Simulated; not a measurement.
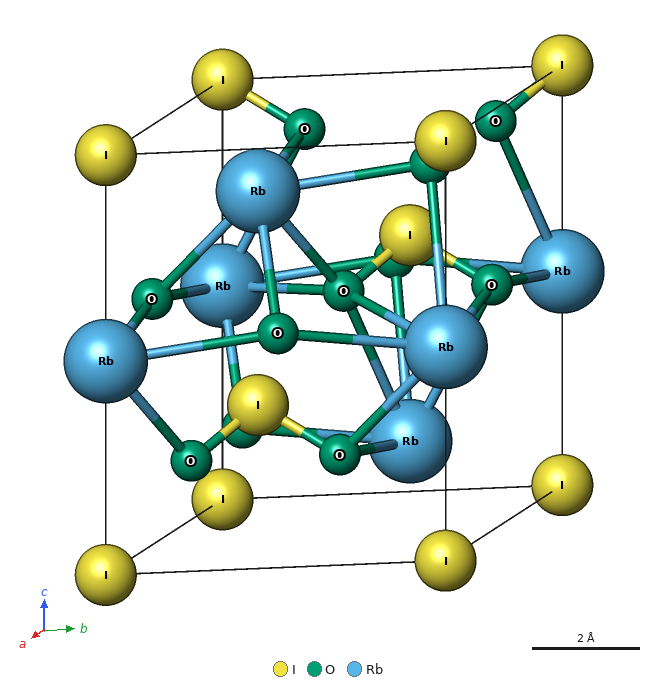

Shown here is a ball-and-stick view of the crystal, taken slightly off an axis. One conventional unit cell is framed, with atoms on its boundary repeated. Cell: a = 6.46 Å, b = 6.46 Å, c = 8.08 Å, α = 90.00°, β = 90.00°, γ = 120.00°.

Where the cell comes from: a generated cell, made by putting these elements into a known structure type (the compound may or may not exist in this form). No relaxation was applied. It went into a calculation with the program.

### What structure is drawn here?

Composition: RbIO$_{3}$. The structure has R3m (No. 160) symmetry and a rhombohedral (trigonal R) lattice. In the cell are 3 Rb, 3 I, 9 O, which makes 3 formula units. Taking every contact within bonding distance, one finds Rb 12, I 3 and O 5.

The calculation: DFT, PAW plane waves, PBE, with cutoff 420 eV, k-points about 0.23 Å⁻¹ apart, Gaussian smearing of 0.13 eV, no spin polarisation.

### What does the calculation say: metal or gapped?

A semiconductor at this level, with a gap of 2.91 eV on the k-mesh.

### Predict the Bader charges.

Rb +0.88 e; I +2.52 e; O -1.13 e.

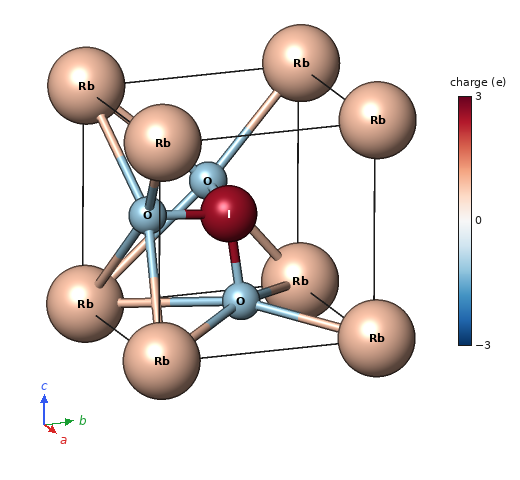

The atoms coloured by those charges. The run's cell of 5 atoms is drawn, so axes and origin can differ from the first picture.

### Do the forces and the stress vanish for this geometry?

No. The largest force is 0.88 eV/Å, on I. The pressure is 1.9 GPa, so the cell would expand.

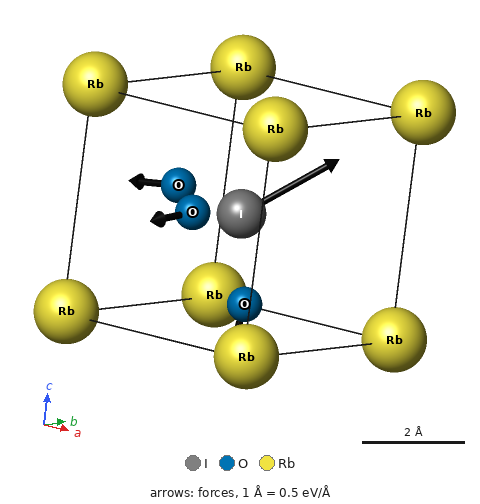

The forces as arrows. The run's cell of 5 atoms is drawn, so axes and origin can differ from the first picture.

The run behind this (5 atoms in its input) took 52 s of wall time on one thread (processor not recorded). The program was a development build.
